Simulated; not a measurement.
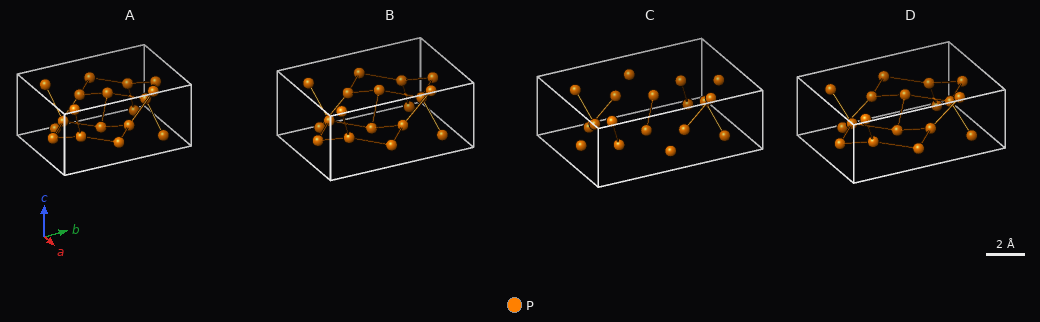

4 geometries from one relaxation of a crystal of P (a generated structure, set up in R-3m) (coarse preliminary run), in shuffled order. A ball-and-stick model of the conventional cell (3 times the calculation's cell), seen slightly off an axis. Lengths and directions refer to the drawn axes.

All numbers below come from an electronic-structure code, DFT PBE, scalar-relativistic, plane waves, PAW. Set-up: plane-wave cutoff 420 eV; k-point mesh 6 × 6 × 6; occupations gaussian; smearing width 0.1 eV; no spin polarisation; cell and atoms relaxed; force threshold 0.04 eV/Å; at most 70 steps.

**Order the frames from highest to lowest energy.**

A, B, D, C. They are steps 0, 3, 5, 15, at +3.079 eV per cell of the calculation, +0.887 eV per cell of the calculation, +0.595 eV per cell of the calculation relative to the last. The largest moves relative to the cell, 0.14 Å, are those of P atoms. The drawn cell changes as follows: a = b 9.560 → 12.379 Å (+29.5 %), c 3.341 → 3.205 Å (−4.1 %); the volume changes by +60.8 %. Some distances before and after: P–P 2.140 → 2.888 Å, P–P 2.058 → 2.152 Å, P–P 2.223 → 2.186 Å. Near contacts open: P–P (2.14 → 2.89 Å). Among the angles between lasting bonds that change: P–P–P 102.5° → 95.2°. The space group stays R-3m (No. 166). After 12 accepted moves (15 points after the start) the energy has fallen by 3.079 eV per cell of the calculation. Largest force component: 1.8 eV/Å at the start, 0.0069 eV/Å at the end. Pressure: 28.54 GPa at the start and 0.06 GPa at the end. The line search rejected the trial step at point 6 of the run, counted from 0. At 2 points the geometry stayed and the basis and grid were re-selected for the new cell (energy shift of 0.216 eV per cell of the calculation at most each time).

Cost: the PBE cell relaxation behind this (6 atoms in its input) took 83 s (wall time) on one thread of Arm Neoverse V1, with a peak memory of 0.44 GiB. The command was `dft run input.yaml --threads 1 --pin off --max-ram 2560MiB --backend cpu --events-out ev --progress --plain --runs-dir out`. The host was shared with other jobs. The program was a development build.
